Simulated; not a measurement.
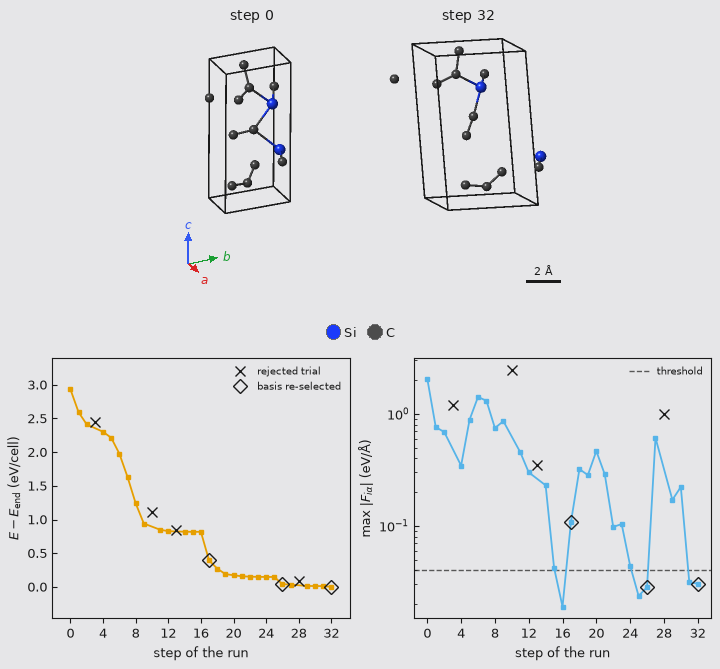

First and last geometry of a relaxation of a crystal of SiC$_{5}$ (a generated structure, set up in P1) (coarse preliminary run), with the history of the run. The picture is a ball-and-stick view of the cell of the calculation, seen slightly off an axis.

Level of theory: DFT PBE, scalar-relativistic, plane waves, PAW. Settings: plane-wave cutoff 420 eV; k-point mesh 4 × 4 × 2; occupations gaussian; smearing width 0.1 eV; no spin polarisation; cell and atoms relaxed; force threshold 0.04 eV/Å; at most 70 steps.

Question: Read the history and describe the run.

Answer: It converged. The atom that moves furthest relative to the cell is a Si atom (1.53 Å along [−2 −3 1]). By element the largest moves are Si 1.53 Å, C 1.44 Å. The drawn cell changes as follows: a 3.791 → 3.266 Å (−13.8 %), b 4.033 → 5.454 Å (+35.2 %), c 8.642 → 9.658 Å (+11.7 %), α 83.6° → 93.7°, β 88.9° → 89.6°, γ 89.9° → 73.6°; the volume changes by +25.4 %. Some distances before and after: C–Si 2.119 → 5.332 Å, C–Si 2.141 → 4.753 Å, Si–Si 2.979 → 5.570 Å, C–Si 2.360 → 2.867 Å. Among the angles between lasting bonds that change: Si–C–C 84.2° → 122.0°, Si–C–C 136.4° → 174.2°, C–Si–C 154.6° → 122.0°. The space group stays P1 (No. 1). Over 25 accepted moves (32 points after the start) the energy falls by 2.932 eV per cell of the calculation. Largest force component: 2.1 eV/Å at the start, 0.03 eV/Å at the end. The pressure goes from −0.55 to 0.04 GPa. The line search rejected the trial steps at points 3, 10, 13, 28 of the run, counted from 0. The SCF was repeated 3 times at an unchanged geometry on a basis and grid sized afresh for the cell, which shifted the energy by 0.424 eV per cell of the calculation at most. Cost: 6.5 min on 1 thread of Intel(R) Xeon(R) Processor @ 2.70GHz, with other jobs on the host, peak memory 0.43 GiB.

Limits of the set-up: the k-point mesh may be coarse for a cell with partly filled bands.
